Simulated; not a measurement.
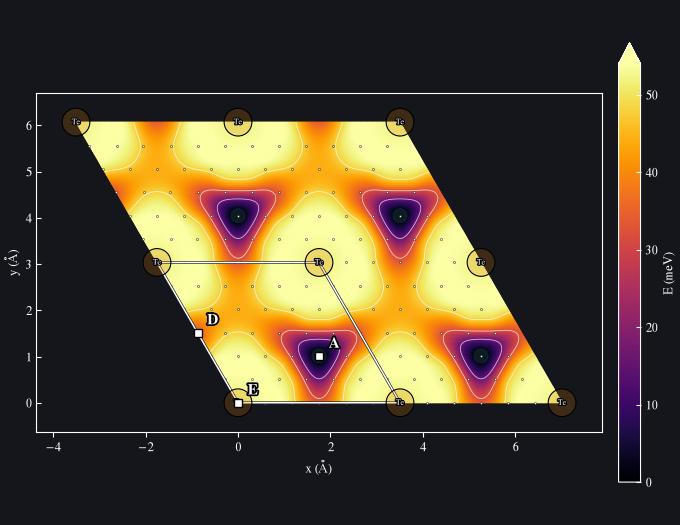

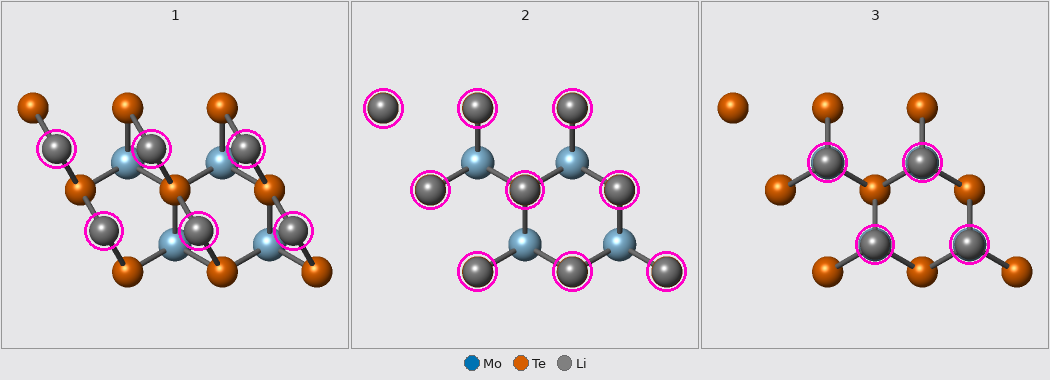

Li on a two-dimensional sheet of Te₂Mo of the 1H type (3 atoms of substrate and one adsorbate in a 1 × 1 cell). Li is moved over the surface cell; relaxed at each place: the height of the adsorbate's atoms; substrate rigid; the origin of the map has the adsorbate above Te2. Places are given modulo a cell vector. The map is drawn in real space over the plane of the surface. The grid has 6 × 6 points; 10 points were computed and 26 follow by symmetry. All energies are given in meV relative to the lowest grid point. With one adsorbate in each 1 × 1 cell, its nearest image is 3.5 Å away, so neighbouring adsorbates interact. All numbers below come from an electronic-structure code, DFT PBE+D3(BJ), scalar-relativistic, plane waves, PAW. Settings: cutoff 420 eV, k-mesh 9×9×1, gaussian smearing 0.05 eV, spin-polarised.

Drawn: a smooth colour map with a few white contour lines, dots at the grid points, labelled circles for the atoms of the top layer and small ones for the second layer, the outline of one cell of the 2 × 2 shown, one colour for all values above the top of the scale, lettered points. Between grid points the surface is interpolated. The numbered pictures are the structures at these points, in random order. Rings mark the moved atoms.

> Which structure belongs to which point?

A is structure 3: a threefold hollow over a second-layer Mo atom, (4/6, 2/6) of the cell vectors, 0.0 meV; D is structure 1: a bridge site between two Te atoms, (0/6, 3/6) of the cell vectors, 34.4 meV; E is structure 2: the top site over a surface Te atom, (0/6, 0/6) of the cell vectors, 51.8 meV.

PAW datasets: the set soft_1.

Run time: the run behind this (4 atoms in its input) took 38 min of wall time on one thread of Arm Neoverse N1. Launch command: `dft run input.yaml --threads 1 --pin off --max-ram 3072MiB --backend cpu --events-out ev --progress --plain --runs-dir out`. The host was shared, and the program was a development build.
